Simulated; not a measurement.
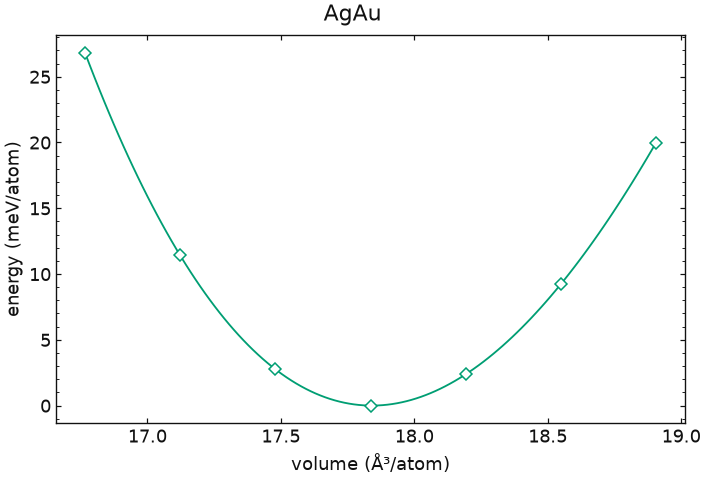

The figure shows the energy against volume for AgAu, space group P4/mmm (No. 123) (cell built by us, not taken from a database).

The given structure:
```cif
data_structure
_symmetry_space_group_name_H-M 'P 1'
_symmetry_Int_Tables_number 1
_cell_length_a 2.9180
_cell_length_b 2.9180
_cell_length_c 4.1895
_cell_angle_alpha 90.000
_cell_angle_beta 90.000
_cell_angle_gamma 90.000
_cell_volume 35.67
loop_
_atom_site_label
_atom_site_type_symbol
_atom_site_fract_x
_atom_site_fract_y
_atom_site_fract_z
_atom_site_occupancy
Ag1 Ag 0.00000 0.00000 0.00000 1
Au1 Au 0.50000 0.50000 0.50000 1
```

Method: all-electron LAPW DFT, no spin polarisation; energies at scaled volumes of the given cell, shape and fractions fixed, counted from the fit's minimum, third-order Birch-Murnaghan fit. Level: PBE.

```tsv
setting	value
k mesh	9×9×6
occupations	Fermi–Dirac
smearing width	0.05 eV
potentials	all electron LAPW, scalar relativistic
program settings	basis error eV/atom 0.0005
```

From this curve and the settings, what does the calculation give for the pressure at the same points?

The pressure falls from 8.58 GPa at volume 16.77 Å³/atom to −5.62 GPa at 18.91 Å³/atom, and changes sign near 17.84 Å³/atom.

```csv
volume (Å³/atom),pressure (GPa)
16.77,8.58
17.12,5.34
17.48,2.51
17.84,0.03
18.19,-2.12
18.55,-4.00
18.91,-5.62
```

Caveats: spin-orbit coupling left out, heavy elements; the atomic fractions, and in a volume scan the shape, are frozen while scaling, which makes layered, chain and framework solids too stiff.

Timing: the PBE equation of state behind this (2 atoms in its input) needed 5.5 min on one thread of Intel Xeon at 2.5 GHz (Skylake/Cascade Lake). The host was shared, and the program was a development build.
